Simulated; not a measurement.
## Sb2Pd: a changed input and its effect

System: Sb2Pd (Fm-3m, 3 atoms in the cell).
Method of run 1: DFT PBE, scalar-relativistic, plane waves, PAW, spin-polarised.

The structure was made by a generator, so it may or may not be a known phase. Text and figures count atoms from 1; the logs count them from 0 in places.

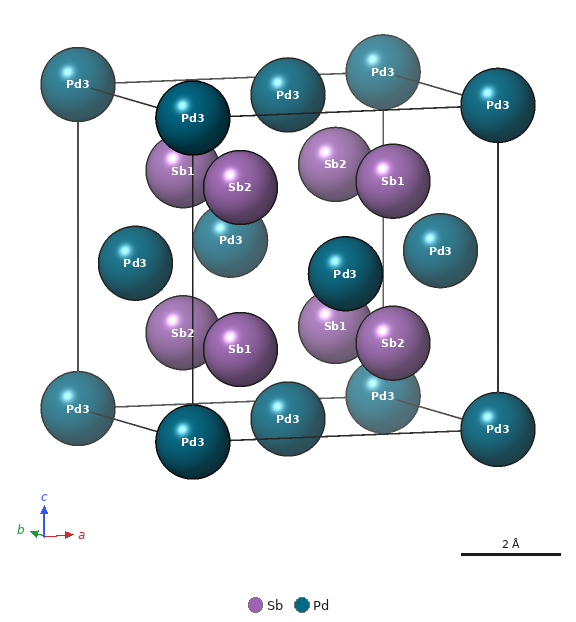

**Figure 1.** The structure (spheres-only view of the cell 4 times as large as that of the calculation, set on its symmetry axes, seen slightly off an axis; atoms are numbered from 1 in the order of the input).

## Input file, run 1
```yaml
crystal:
  lattice:
    - [0.0, 3.3166524687, 3.3166524687]
    - [3.3166524687, 0.0, 3.3166524687]
    - [3.3166524687, 3.3166524687, 0.0]
  atoms:
    - { symbol: Sb, position: [0.25, 0.25, 0.25] }
    - { symbol: Sb, position: [0.75, 0.75, 0.75] }
    - { symbol: Pd, position: [0.0, 0.0, 0.0], spin: 1.0 }
basis:
  ecutwfc: 420
kpoints:
  mp_grid: { grid: [4, 4, 4] }
hamiltonian:
  xc: pbe
scf:
  occupations: { method: gaussian, width: 0.1 }
  lower_state_search: "off"
output:
  forces: true
  stress: true
  eigenvalues: true
  populations: true
magnetization:
  spin_polarized: true
```

Command:
```bash
dft run input.yaml --threads 1 --pin off --max-ram 2048MiB --backend cpu --events-out ev --progress --plain --runs-dir out
```

Hardware: 1 thread of Arm Neoverse V2, 24 GiB of memory available, shared host.

## Output, shortened to warnings, some set-up lines, iterations and results (run 1)
```
WARN: the starting moments were not kept: the SCF closed with an absolute magnetisation of 6.5e-6 μB, where they sum to 1 μB in size (1 site). That is at most 0.1 of that sum. Measured as dr2_m measures the in/out step, that magnetisation stands 2.2e-12 eV from none, at or under the dr2_threshold of 1.0e-7 eV: it is no larger than a step whose dr2_m would equal this threshold. The system may hold …
Basis set: ecut = 420 eV, 1411 PW (Γ), exchange–correlation on 64×64×64 points (8 copies of the dense FFT grid, shifted against one another)
Symmetry: 48 space group operations
k-points: 8 of 64
Initial density: superposition of atomic densities (chi_scale 0.1, normalization cell)
[...]
SCF iter   1: F=—  HF=-19945.075637 eV  |F-HF|=—  |Δ(HF+E_count)|=         —  Δρ=8.70e-2 (↑8.70e-2 ↓4.84e-2)  dr2=2.00e1  dr2_m=3.12e-1  M=0.250 μB ∫|m|=0.453 μB  β_m=0.30  …
SCF iter   2: F=—  HF=-19944.784299 eV  |F-HF|=—  |Δ(HF+E_count)|=   2.91e-1  Δρ=7.22e-2 (↑2.82e-2 ↓7.22e-2)  dr2=1.02e1  dr2_m=3.67e-1  M=0.080 μB ∫|m|=0.101 μB  β_m=0.30  …
SCF iter   3: F=—  HF=-19942.689065 eV  |F-HF|=—  |Δ(HF+E_count)|=    2.10e0  Δρ=2.63e-2 (↑1.08e-2 ↓2.63e-2)  dr2=5.36e-1  dr2_m=1.80e-1  M=0.016 μB ∫|m|=0.123 μB  β_m=0.30  …
SCF iter   4: F=—  HF=-19942.869077 eV  |F-HF|=—  |Δ(HF+E_count)|=   1.80e-1  Δρ=3.04e-2 (↑3.04e-2 ↓1.22e-2)  dr2=2.05e0  dr2_m=6.22e-2  M=0.129 μB ∫|m|=0.175 μB  β_m=0.30  …
SCF iter   5: F=—  HF=-19942.615466 eV  |F-HF|=—  |Δ(HF+E_count)|=   2.54e-1  Δρ=1.12e-2 (↑7.85e-3 ↓1.12e-2)  dr2=1.20e-2  dr2_m=6.02e-2  M=0.006 μB ∫|m|=0.090 μB  β_m=0.30  …
[... 6 lines ...]
SCF iter  12: F=-19942.630525 eV  HF=-19942.630525 eV  |F-HF|=8.16e-8  |Δ(HF+E_count)|=   9.48e-6  Δρ=1.17e-5 (↑1.09e-5 ↓1.17e-5)  dr2=3.35e-8  dr2_m=7.66e-8  M=-0.001 μB …
SCF iter  13: F=-19942.630525 eV  HF=-19942.630525 eV  |F-HF|=2.10e-8  |Δ(HF+E_count)|=   1.87e-7  Δρ=3.95e-6 (↑3.95e-6 ↓3.89e-6)  dr2=2.44e-8  dr2_m=4.61e-9  M=-0.000 μB …
SCF iter  14: F=-19942.630525 eV  HF=-19942.630525 eV  |F-HF|=6.40e-10  |Δ(HF+E_count)|=   3.91e-9  Δρ=7.09e-7 (↑6.47e-7 ↓7.09e-7)  dr2=7.17e-11  dr2_m=2.92e-10  M=-0.000 μB …
SCF iter  15: F=-19942.630525 eV  HF=-19942.630525 eV  |F-HF|=2.18e-11  |Δ(HF+E_count)|=  9.46e-10  Δρ=1.60e-7 (↑1.60e-7 ↓1.09e-7)  dr2=4.41e-12  dr2_m=1.08e-11  M=-0.000 μB …
SCF 1 converged in 15 iterations: F = -19942.630525 eV  dr2 = 4.41e-12
SCF converged after 15 iterations
Magnetization: -0.0000 μB (24.0000 up, 24.0000 down)
Absolute magnetization: 0.0000 μB (∫|ρ↑−ρ↓|, with the PAW one-centre terms)
Spin contamination: 0.0000 ħ² per cell (⟨S²⟩ above its minimum at these occupations)
Per-site moments (μB) at R_I (Å): [(-9.58023751367218e-7, 1.1848259335351614), (-9.58023751437257e-7, 1.184825933535161), (-6.457231449341845e-8, 1.184825933535161)]
Free energy (F): -19942.630525 eV
Harris-Foulkes:  -19942.630525 eV  (|F-HF|=2.18e-11)
Internal energy: -19942.619769 eV  (E = F + TS)
E sigma→0 (E₀):  -19942.625147 eV
Entropy (-TS):   -0.010756 eV (-3.585 meV/atom)
Fermi energy:    12.403957 eV
--- Per-component energies (eV) ---
  E_band       = -545.988541
  E_kinetic    = 927.608817
  E_local      = -5588.722426  (includes V_loc(G=0)·N_el)
  E_nonlocal   = 941.024668
  E_hartree    = 2448.209385
  E_xc         = -446.054318
  E_vxc        = -404.749344  (∫ρ·V_xc dr)
  E_paw        = -12900.607231  (= ΣΔE_a)
  E_vpaw       = -1317.569238  (= ΣTr[D̂ρ^β])
  E_aug_tail   = 0.000187  (compensation charges beyond the density's cutoff)
  E_ewald      = -5324.078850
  E_smearing   = -0.010756  (= −TS)
  E_closure    = 0.000000  (closes the sum)
  Σ components = -19942.630525   (vs F -19942.630525, Δ=0.00e0)
--- Forces (eV/Å), atoms counted from 1 ---
  atom   1  Sb    -0.00000000     0.00000000     0.00000000
  atom   2  Sb     0.00000000    -0.00000000     0.00000000
  atom   3  Pd    -0.00000000     0.00000000     0.00000000
  max |Σ_I F_I| component: 1.10e-17 eV/Å
--- Stress (GPa, compression-positive) ---
       -0.047010      -0.000000       0.000000
        0.000000      -0.047010       0.000000
       -0.000000       0.000000      -0.047010
  P = ⅓ Tr σ = -0.0470 GPa (-0.470 kbar)
--- Löwdin populations: 3 sites ---
  site symbol       q [e]    m [muB]
     0     Sb     15.1952    -0.0000
     1     Sb     15.1952    -0.0000
     2     Pd     17.3213    -0.0000
  spilling = 0.006006 (of n_electrons = 48.000000)
```

The input of run 2 differs as follows (lines with − go, lines with + come):
```diff
-    - [0.0, 3.3166524687, 3.3166524687]
-    - [3.3166524687, 0.0, 3.3166524687]
-    - [3.3166524687, 3.3166524687, 0.0]
+    - [0.0, 3.44025976, 3.44025976]
+    - [3.44025976, 0.0, 3.44025976]
+    - [3.44025976, 3.44025976, 0.0]
-    - { symbol: Pd, position: [0.0, 0.0, 0.0], spin: 1.0 }
+    - { symbol: Pd, position: [0.0, 0.0, 0.0] }
-  populations: true
-magnetization:
-  spin_polarized: true
```

What does this change do to the results?

With the same functional and potentials, run 2 lies 71.9 meV per atom higher. The pressure goes from −0.05 to −7.27 GPa. The volume per atom goes from 24.32 to 27.14 Å³. The SCF takes 6 iterations against 15. The plane waves at Γ go from 1411 to 1639. The two runs start from different initial densities, which also moves the count.

## Output, shortened to warnings, some set-up lines, iterations and results (run 2)
```
Basis set: ecut = 420 eV, 1639 PW (Γ), exchange–correlation on 72×72×72 points (8 copies of the dense FFT grid, shifted against one another)
Symmetry: 48 space group operations
k-points: 8 of 64
Initial density: superposition of atomic densities (neutral atoms: chi_scale 0, normalization atom), corrected by the library's trained network
[...]
SCF iter   1: F=—  HF=-19942.415443 eV  |F-HF|=—  |Δ(HF+E_count)|=         —  Δρ=3.25e-3  dr2=8.55e-3  ethr=1.77e-3  ⟨swp⟩=6.8  Hψ=1004  notcnv=0
SCF iter   2: F=—  HF=-19942.415522 eV  |F-HF|=—  |Δ(HF+E_count)|=   7.93e-5  Δρ=2.68e-3  dr2=5.92e-3  ethr=1.78e-5  ⟨swp⟩=2.6  Hψ=485  notcnv=0
SCF iter   3: F=—  HF=-19942.414685 eV  |F-HF|=—  |Δ(HF+E_count)|=   8.37e-4  Δρ=4.31e-4  dr2=1.57e-4  ethr=1.23e-5  ⟨swp⟩=2.0  Hψ=392  notcnv=0
SCF iter   4: F=—  HF=-19942.414675 eV  |F-HF|=—  |Δ(HF+E_count)|=   1.07e-5  Δρ=7.12e-5  dr2=3.73e-6  ethr=3.26e-7  ⟨swp⟩=2.0  Hψ=302  notcnv=0
SCF iter   5: F=—  HF=-19942.414681 eV  |F-HF|=—  |Δ(HF+E_count)|=   5.88e-6  Δρ=2.48e-5  dr2=5.85e-7  ethr=7.76e-9  ⟨swp⟩=2.0  Hψ=358  notcnv=0
SCF iter   6: F=-19942.414680 eV  HF=-19942.414680 eV  |F-HF|=3.61e-9  |Δ(HF+E_count)|=   1.46e-7  Δρ=5.72e-6  dr2=3.66e-8  ethr=2.08e-10  ⟨swp⟩=8.0  Hψ=1184  notcnv=0
SCF 1 converged in 6 iterations: F = -19942.414680 eV  dr2 = 3.66e-8
SCF converged after 6 iterations
Free energy (F): -19942.414680 eV
Harris-Foulkes:  -19942.414680 eV  (|F-HF|=3.61e-9)
Internal energy: -19942.400680 eV  (E = F + TS)
E sigma→0 (E₀):  -19942.407680 eV
Entropy (-TS):   -0.014001 eV (-4.667 meV/atom)
Fermi energy:    10.436084 eV
--- Per-component energies (eV) ---
  E_band       = -622.847536
  E_kinetic    = 922.287269
  E_local      = -5890.141136  (includes V_loc(G=0)·N_el)
  E_nonlocal   = 940.587992
  E_hartree    = 2561.088741
  E_xc         = -443.346440
  E_vxc        = -401.041132  (∫ρ·V_xc dr)
  E_paw        = -12900.090695  (= ΣΔE_a)
  E_vpaw       = -1316.728883  (= ΣTr[D̂ρ^β])
  E_aug_tail   = 0.000209  (compensation charges beyond the density's cutoff)
  E_ewald      = -5132.786619
  E_smearing   = -0.014001  (= −TS)
  E_closure    = 0.000000  (closes the sum)
  Σ components = -19942.414680   (vs F -19942.414680, Δ=0.00e0)
--- Forces (eV/Å), atoms counted from 1 ---
  atom   1  Sb    -0.00000000     0.00000000     0.00000000
  atom   2  Sb    -0.00000000    -0.00000000     0.00000000
  atom   3  Pd    -0.00000000     0.00000000     0.00000000
  max |Σ_I F_I| component: 1.16e-17 eV/Å
--- Stress (GPa, compression-positive) ---
       -7.272127       0.000000       0.000000
       -0.000000      -7.272127       0.000000
       -0.000000      -0.000000      -7.272127
  P = ⅓ Tr σ = -7.2721 GPa (-72.721 kbar)
```

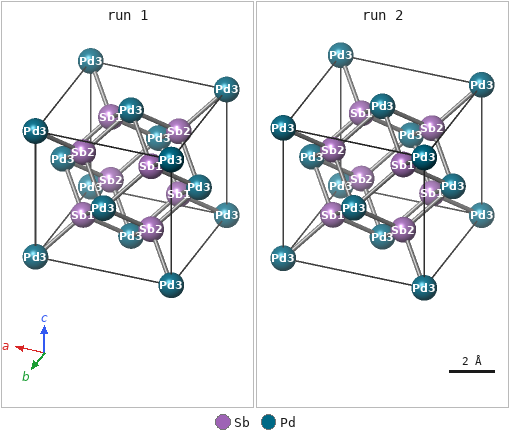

**Figure 2.** The two input geometries at one scale (ball-and-stick view of the cell 4 times as large as that of the calculation, set on its symmetry axes, seen at an oblique angle). No atom moves by more than 0.005 Å relative to the cell. The drawn cell changes as follows: a = b = c 6.633 → 6.881 Å (+3.7 %); the volume changes by +11.6 %. Among the contacts that change: Sb1–Pd3 2.872 → 2.979 Å.

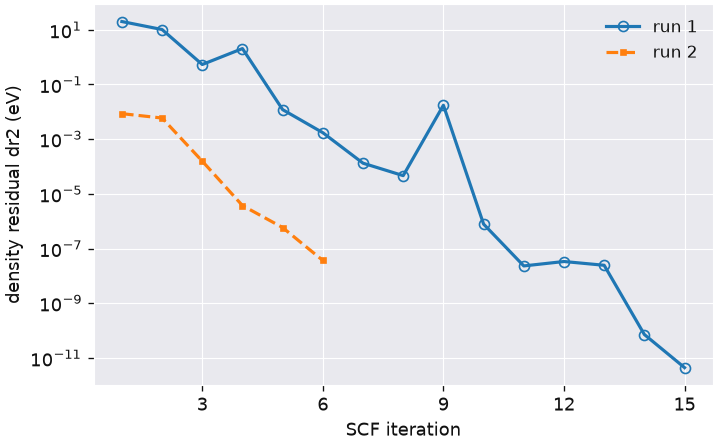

**Figure 3.** Convergence of the two runs: density residual dr2 against the SCF iteration. Run 1 takes 15 iterations in all, and run 2 takes 6.

## The two runs side by side

```tsv
quantity	run 1	run 2
outcome	converged	converged
free energy per atom (eV)	−6647.5435	−6647.4716
energy per atom, smearing taken to zero (eV)	−6647.5417	−6647.4692
gap on the mesh (eV)	0.00	0.00
net moment of the cell (μB)	0.00	–
absolute moment of the cell (μB)	0.00	–
pressure (GPa)	−0.05	−7.27
volume per atom (Å³)	24.32	27.14
largest force (eV/Å)	0.000	0.000
SCF iterations	15	6
irreducible k-points	8	8
plane waves at Γ	1411	1639
wall time (shared host)	4.1 s	1.2 s
```

For run 1: Warnings: starting moments were lost or changed. For run 2: The cell is under a tension of 7.3 GPa at this level, so it is not at its volume of zero pressure.
